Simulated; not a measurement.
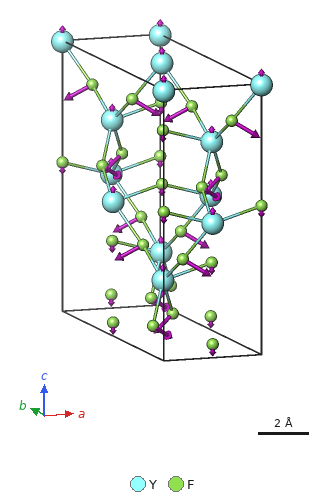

One vibrational mode of solid YF₃ (a generated structure) at the zone centre. The purple arrows give the relative displacements of the atoms. A ball-and-stick model of the conventional cell (4 times the calculation's cell), seen slightly off an axis. Lengths and directions refer to the drawn axes.

These are results of an electronic-structure code, DFT PBE, scalar-relativistic, plane waves, PAW, not measurements. Set-up: plane-wave cutoff 420 eV; k-point mesh 6 × 6 × 6; occupations fixed; no spin polarisation.

Frequencies are those without the non-analytic (LO–TO) term.

Question: Give the symmetry, activity and frequency of this mode.

Answer: This is the A₁ mode at 5.01 THz, optical level 7 of 20, counted from below (close levels taken together), infrared- and Raman-active by symmetry. It mainly bends the F–Y bonds; the kinetic energy is shared as F 86 %, Y 14 %. Its infrared intensity is 2.1 (D/Å)²/amu.

Run time: the PBE phonon run behind this took 22 min of wall time on 4 threads of Arm Neoverse V2, with a peak memory of 2.7 GiB. Command: `dft run input.yaml --threads 4 --pin off --max-ram 8192MiB --backend cpu --events-out ev --progress --plain --runs-dir out`. The host was shared, and the program was a development build.
